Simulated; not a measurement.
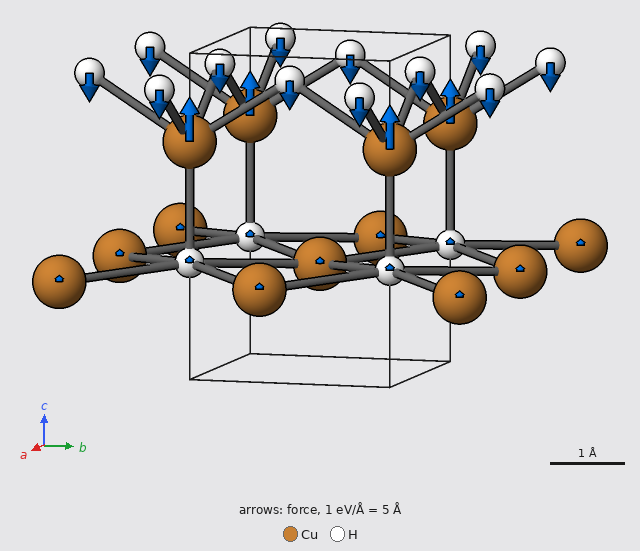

Starting geometry of a crystal of Cu2H3 (a generated structure, set up in P4mm) with the computed forces as blue arrows. A ball-and-stick model of the cell of the calculation, seen slightly off an axis.

Method: DFT PBE, scalar-relativistic, plane waves, PAW. Settings: plane-wave cutoff 420 eV; k-point mesh 14 × 14 × 8; occupations gaussian; smearing width 0.1 eV; no spin polarisation; cell and atoms relaxed; force threshold 0.01 eV/Å; at most 80 steps.

> Is this structure relaxed? If not, where do the atoms go?

It isn't relaxed: the largest force vector, on a Cu atom, is 0.13 eV/Å. The final displacements follow the starting forces only in part (cosine between the two patterns 0.51). Over 9 accepted moves (13 points after the start) the energy falls by 56.1 meV per cell of the calculation. Largest force component: 0.13 eV/Å at the start, 0.00058 eV/Å at the end. Pressure: 0.03 GPa at the start and 0.01 GPa at the end. The line search rejected the trial steps at points 4, 6 of the run, counted from 0. At 2 points the geometry stayed and the basis and grid were re-selected for the new cell (energy shift of 5.3 meV per cell of the calculation at most each time). The largest move relative to the cell is that of a Cu atom, 0.22 Å along +c. By element the largest moves are Cu 0.22 Å, H 0.13 Å. Cell: a = b 2.843 → 2.784 Å (−2.1 %), c 4.475 → 4.961 Å (+10.9 %). Volume +6.3 %. Some distances before and after: Cu–H 1.662 → 1.778 Å, Cu–H 2.015 → 1.968 Å, Cu–H 1.675 → 1.639 Å. Among the angles between lasting bonds that change: Cu–H–Cu 172.2° → 179.4°, H–Cu–H 172.2° → 179.4°, Cu–H–Cu 93.9° → 89.7°. The space group stays P4mm (No. 99).

Timing: the PBE cell relaxation behind this (5 atoms in its input) took 4.1 min of wall time on one thread of Arm Neoverse V2, with a peak memory of 0.45 GiB. The command was `dft run input.yaml --threads 1 --pin off --max-ram 2560MiB --backend cpu --events-out ev --progress --plain --runs-dir out`. The host was shared, and the program was a development build.
